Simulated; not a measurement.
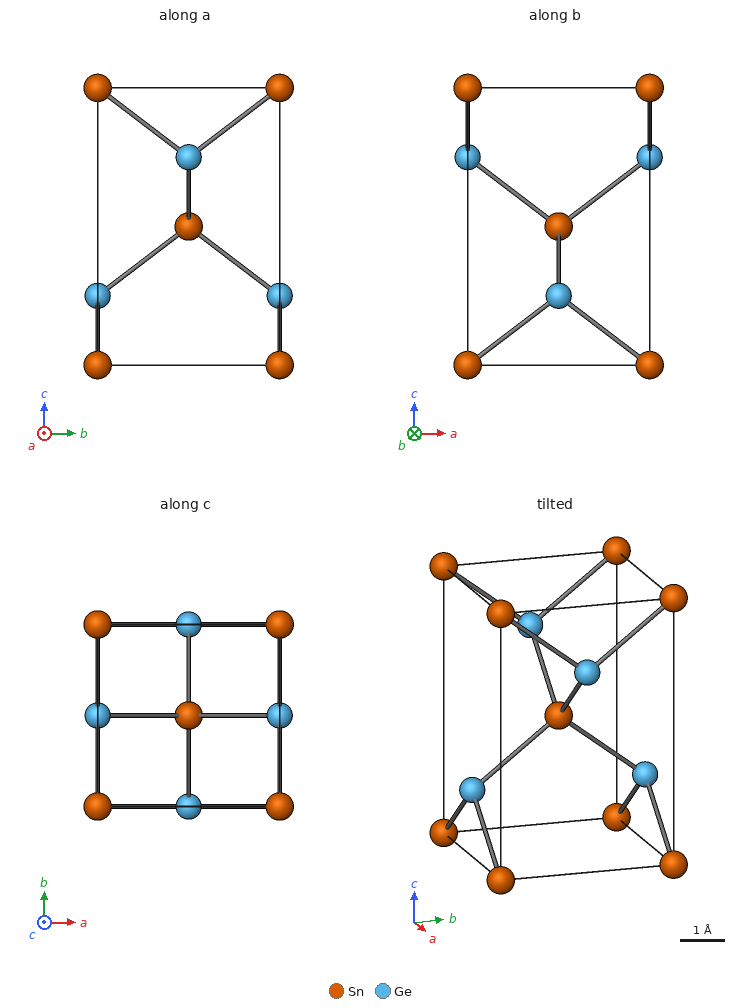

Ball-and-stick drawing of the structure, looking along the a axis, along the b axis, along the c axis and slightly off an axis. The wireframe shows the conventional unit cell.

Lattice parameters: a = 4.1620 Å, b = 4.1620 Å, c = 6.3374 Å, α = 90.000°, β = 90.000°, γ = 90.000°.

Question: Express the structure as a CIF with its space group and independent sites.

Answer:
```cif
data_structure
_symmetry_space_group_name_H-M 'I -4 m 2'
_symmetry_Int_Tables_number 119
_cell_length_a 4.1620
_cell_length_b 4.1620
_cell_length_c 6.3374
_cell_angle_alpha 90.000
_cell_angle_beta 90.000
_cell_angle_gamma 90.000
_cell_volume 109.78
loop_
_atom_site_label
_atom_site_type_symbol
_atom_site_symmetry_multiplicity
_atom_site_Wyckoff_symbol
_atom_site_fract_x
_atom_site_fract_y
_atom_site_fract_z
_atom_site_occupancy
Sn1 Sn 2 a 0.0000 0.0000 0.0000 1
Ge1 Ge 2 d 0.5000 0.0000 0.2500 1
```

Its origin is a structure type filled with these elements by a generator (whether the compound takes this form wasn't checked). The cell was then strained or its atoms displaced on purpose. It was the input of a calculation with the program.

Run time: the r2SCAN single point behind this (2 atoms in its input) took 10 s of wall time on 2 threads (processor not recorded). The program was a development build.
